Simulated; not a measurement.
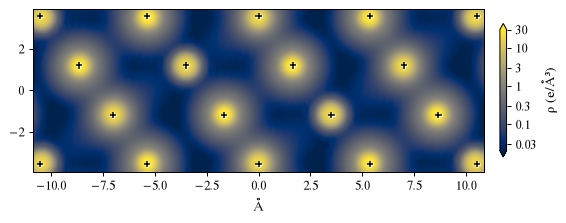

The valence pseudo-density on a plane through atoms (crosses mark nuclei in the plane).

Computed with DFT, r2SCAN, plane waves, PAW.

Candidates:
A. NaSbSe₂, a = 4.12 Å, b = 4.12 Å, c = 21.06 Å, α = 90.00°, β = 90.00°, γ = 120.00°. Space group R-3m; started from the I-III-VI2 or I-V-VI2 ordering on rocksalt lattice prototype, which need not be the ambient phase.
B. CaO, a = 3.65 Å, b = 3.65 Å, c = 5.21 Å, α = 90.00°, β = 90.00°, γ = 90.00°. Space group I-4m2; started from the zincblende prototype, which need not be the ambient phase; changed on purpose from its base cell (biaxial xy strain -0.9%).

### Which candidate gave the map?

Candidate A: NaSbSe₂ on the (110) plane of the conventional cell, which holds Na, Sb and Se. Sb–Se (2.90 Å): the density is about 0.3 e/Å³ at the midpoint. Na–Se (3.02 Å): ρ is about 0.13 e/Å³ halfway, with its minimum of 0.07 e/Å³ about 1.2 Å from Na.

Run times: of two timed runs behind this (r2SCAN single point; inputs of 2 to 4 atoms), the shorter took 4.5 s of wall time and the longer 12 s, on 4 threads of Arm Neoverse N1 (where recorded). Some hosts were shared, and the program was a development build.
